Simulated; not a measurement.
# Calculations on B9H2SN9

**1. Relaxation**

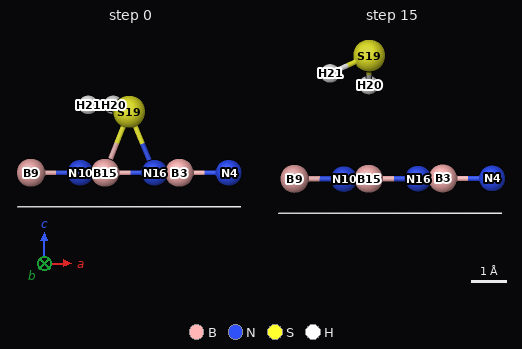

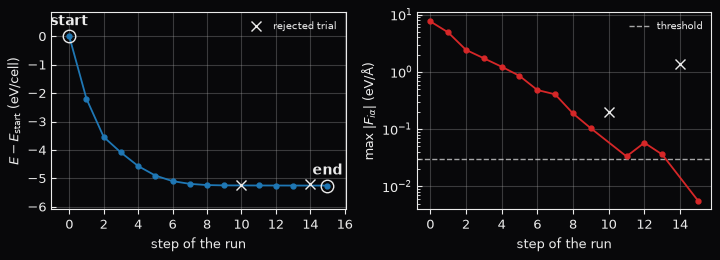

First and last geometry of a relaxation of a slab of composition B₉H₂SN₉, with the history of the run. The picture is a ball-and-stick view of the cell of the calculation, outlined in the plane, without the vacuum (origin shifted), seen along the b axis.

It is H2S on hBN monolayer, set down by a guess. The run was meant to prepare an end point of a later path (dissociation) calculation, from a guessed geometry.

Method: DFT PBE-D3(BJ), scalar-relativistic, plane waves, PAW. Set-up: plane-wave cutoff 420 eV; k-point mesh 2 × 2 × 1; occupations gaussian; smearing width 0.02 eV; no spin polarisation; atoms relaxed in a fixed cell; force threshold 0.03 eV/Å; at most 60 steps.

Question: What do the curves and the structures tell?

Answer: It converged. The energy falls by 5.255 eV per cell of the calculation in 13 accepted moves (15 points after the start). The largest force component goes from 7.7 to 0.0057 eV/Å. The line search rejected the trial steps at points 10, 14 of the run, counted from 0. The largest move relative to the layer's centre is that of the S atom, 1.75 Å at 21° to the normal (+c side). By element the largest moves are S 1.75 Å, H 1.08 Å, N 0.21 Å, B 0.20 Å. The lattice vectors keep their values. Near-neighbour distances that change, for instance: N–S 1.939 → 3.898 Å, B–S 2.614 → 4.385 Å, B–S 1.925 → 3.616 Å, H–S 1.338 → 1.352 Å. Near contacts open: B–S (1.92 → 3.62 Å), N–S (1.94 → 3.90 Å). The run took 86 s on 1 thread of AMD EPYC 7B13 (Zen 3), on a shared host, peak memory 0.8 GiB.

Limits of the set-up: the periodic images lie only 7.5 Å apart, so the values are limited by the cell's size.

**2. Relaxation**

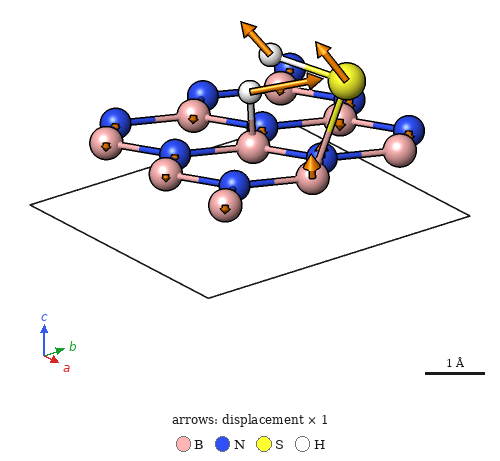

This is a relaxation of a slab of composition B$_{9}$H$_{2}$SN$_{9}$. The starting structure is drawn; orange arrows show the displacements, at their true length.

A ball-and-stick model of the cell of the calculation, outlined in the plane, without the vacuum (origin shifted), seen slightly off an axis.

It is H2S on hBN monolayer, set down by a guess. The run was meant to prepare an end point of a later path (dissociation) calculation, from a guessed geometry.

Method: DFT PBE-D3(BJ), scalar-relativistic, plane waves, PAW. Set-up: plane-wave cutoff 420 eV; k-point mesh 2 × 2 × 1; occupations gaussian; smearing width 0.02 eV; no spin polarisation; atoms relaxed in a fixed cell; force threshold 0.03 eV/Å; at most 60 steps.

Question: Which element moves most?

Answer: Hydrogen: up to 1.30 Å, against 0.88 Å for sulfur.

Question: What happened in the run?

Answer: The largest move relative to the layer's centre is that of an H atom, 1.30 Å at 78° to the normal (+c side). Largest moves by element: H 1.30 Å, S 0.88 Å, B 0.48 Å, N 0.31 Å. The lattice vectors keep their values. Some distances before and after: B–S 2.623 → 3.568 Å, N–S 1.931 → 2.823 Å, B–H 1.174 → 2.008 Å, B–S 2.623 → 3.419 Å. New near contacts form: H–N (1.67 → 1.05 Å). Near contacts open: B–H (1.17 → 2.01 Å). Among the angles between lasting bonds that change: N–B–S 68.0° → 105.2°, B–S–H 86.7° → 97.5°, N–B–S 100.8° → 110.1°. The energy falls by 6.011 eV per cell of the calculation in 18 accepted moves (19 points after the start). The largest force component goes from 5.3 to 0.017 eV/Å. The line search rejected the trial step at point 14 of the run, counted from 0.

Limits of the set-up: the periodic images lie only 7.5 Å apart, so the values are limited by the cell's size.

**3. Path**

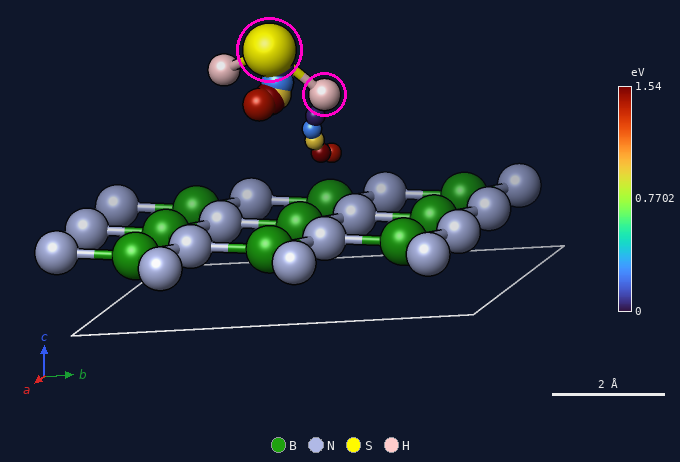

A search for the minimum-energy path of H2S on hBN monolayer (21 atoms in the cell) by the nudged elastic band. Images are numbered from 0 (start) to 6 (end). The start is drawn whole; smaller spheres mark the moving atoms (S, H) in the later images, joined by lines and coloured by the energy of the image relative to the start. A ball-and-stick model of the simulation cell, with the vacuum cut short (origin moved), seen slightly off an axis. The atoms that move most are ringed. Bonds to atoms that aren't drawn are left out.

Theory: DFT PBE-D3(BJ), scalar-relativistic, plane waves, PAW.

Input
```yaml
crystal:
  lattice:
    - [7.53, 0.0, 0.0]
    - [-3.765, 6.521171, 0.0]
    - [0.0, 0.0, 13.0]
  atoms:
    - { symbol: B, position: [0.01136621, 0.00580643, 0.06316084] }
    - { symbol: "N", position: [0.23361436, 0.11707388, 0.06351792] }
    - { symbol: B, position: [0.01131886, 0.3393816, 0.0640578] }
    - { symbol: "N", position: [0.23364718, 0.45043021, 0.06416895] }
    - { symbol: B, position: [0.01129287, 0.67261477, 0.06332374] }
    - { symbol: "N", position: [0.23360882, 0.78373292, 0.0637834] }
    - { symbol: B, position: [0.34469491, 0.0059202, 0.06361621] }
    - { symbol: "N", position: [0.56694752, 0.11709953, 0.06377049] }
    - { symbol: B, position: [0.34477758, 0.33927414, 0.06325492] }
    - { symbol: "N", position: [0.56689675, 0.45036719, 0.06263898] }
    - { symbol: B, position: [0.34462193, 0.67265317, 0.06389709] }
    - { symbol: "N", position: [0.56702318, 0.78376521, 0.06393262] }
    - { symbol: B, position: [0.67808082, 0.00611195, 0.06363687] }
    - { symbol: "N", position: [0.90026691, 0.11704469, 0.06404786] }
    - { symbol: B, position: [0.67813757, 0.33940397, 0.06336885] }
    - { symbol: "N", position: [0.9002753, 0.45041401, 0.0635932] }
    - { symbol: B, position: [0.67829344, 0.67253521, 0.06286316] }
    - { symbol: "N", position: [0.90032531, 0.78378194, 0.06213358] }
    - { symbol: S, position: [0.68075042, 0.67247704, 0.34104751] }
    - { symbol: H, position: [0.67833391, 0.80930132, 0.27456144] }
    - { symbol: H, position: [0.50499825, 0.51951831, 0.30085578] }
basis:
  ecutwfc: 420.0
kpoints:
  mp_grid: { grid: [2, 2, 1] }
hamiltonian:
  xc: pbe
  dispersion: d3bj
scf:
  occupations: { method: gaussian, width: 0.02 }
  lower_state_search: "off"
neb:
  images: 5
  f_tol: 0.05
  initial_path: idpp
  max_iterations: 46
  optimiser: lbfgs
  final_atoms:
    - { symbol: B, position: [-0.00092672, -0.00464152, 0.0665643] }
    - { symbol: "N", position: [0.22174679, 0.10894273, 0.05984064] }
    - { symbol: B, position: [-0.00134078, 0.33200199, 0.06480278] }
    - { symbol: "N", position: [0.22183265, 0.44282163, 0.06761697] }
    - { symbol: B, position: [-0.00212243, 0.66530812, 0.06493443] }
    - { symbol: "N", position: [0.22147977, 0.77547381, 0.06108782] }
    - { symbol: B, position: [0.33234657, -0.00160285, 0.06071976] }
    - { symbol: "N", position: [0.55527923, 0.10922447, 0.06029301] }
    - { symbol: B, position: [0.33539529, 0.33164616, 0.06597148] }
    - { symbol: "N", position: [0.5540585, 0.44062445, 0.07181716] }
    - { symbol: B, position: [0.32539728, 0.66149482, 0.07191072] }
    - { symbol: "N", position: [0.55093869, 0.77986073, 0.10067309] }
    - { symbol: B, position: [0.66935991, 0.00534272, 0.07089287] }
    - { symbol: "N", position: [0.88792723, 0.10893893, 0.06697002] }
    - { symbol: B, position: [0.66539533, 0.33288982, 0.06418164] }
    - { symbol: "N", position: [0.88823012, 0.44247683, 0.06493957] }
    - { symbol: B, position: [0.6737568, 0.65619372, 0.11265435] }
    - { symbol: "N", position: [0.89020934, 0.77667566, 0.07271389] }
    - { symbol: S, position: [0.70143407, 0.65183617, 0.26734057] }
    - { symbol: H, position: [0.54200549, 0.7958399, 0.18062724] }
    - { symbol: H, position: [0.50948607, 0.49669834, 0.28729391] }
  order_check: true
```

Command:
```bash
dft run input.yaml --threads 1 --pin off --max-ram 3072MiB --backend cpu --events-out ev --progress --plain --runs-dir out
```

Describe the path and its energy.

An H atom travels furthest, 1.57 Å from end to end, on a path that bends up to 0.30 Å away from the straight line. It doesn't move alone: S (1.00 Å) moves with it. Breaking: H–S (1.35 → 2.28 Å). Forming: B–S (3.62 → 2.02 Å), H–N (2.84 → 1.05 Å). Forward barrier 1.54 eV, backward barrier 0.10 eV, with image 5 at the top; the reaction energy is +1.44 eV. The band converged in 30 iterations. The climbing image converged on the top of the path. A check of its curvatures didn't confirm a first-order saddle.

Limits of the set-up: the periodic images lie only 7.5 Å apart, so the values are limited by the cell's size.

Cost: 16 min on 1 thread of AMD EPYC 7B13 (Zen 3), with other jobs on the host, peak memory 1.2 GiB.
